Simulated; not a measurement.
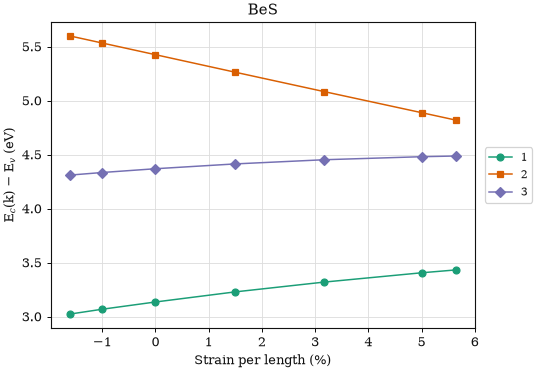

Lowest conduction level at each named k point, counted from the valence-band top at Γ. The names follow the standardised cell of this lattice; in reduced coordinates of the cell that was run, X is (−0.5, −0.5, 0), U is (−0.375, −0.375, 0.25) and L is (0, 0, 0.5). The curves are numbered.

System: zincblende BeS, space group F-43m (No. 216), 2 atoms in the primitive cell, relaxed with r2SCAN; unstrained, cubic a = 4.869 Å. All lengths are scaled by the strain listed; symmetry fixes the atoms. Points keep the names and reduced coordinates of the unstrained primitive cell. Computed with an electronic-structure code: PBE, built-in PAW set, no spin polarisation, no spin-orbit coupling, 10×10×10 k mesh, 420 eV cutoff, Fermi-Dirac smearing of 0.02 eV.

Which curve belongs to which k point: L, U and X?

Answer. 1 is X; 2 is L; 3 is U. X rises by 0.41 eV, U rises by 0.18 eV and L falls by 0.78 eV.

Which of these conduction levels is lowest, and does that change?

Answer. The lowest is the one at X, over the whole range, so among these points the gap stays indirect.

LDA, GGA and most meta-GGA functionals understate gaps. Γ is left out: the lowest level there has a kink along the series, as when two levels cross.

Time and hardware: 7 timed runs behind this (PBE single point; inputs of 2 atoms) took 0.64 to 1.9 s of wall time each (median 1.1 s), on 2 to 4 threads of AMD EPYC 7B13 (Zen 3) or Arm Neoverse N1 (where recorded). Some hosts were shared, so the times are rough. The program was a development build.
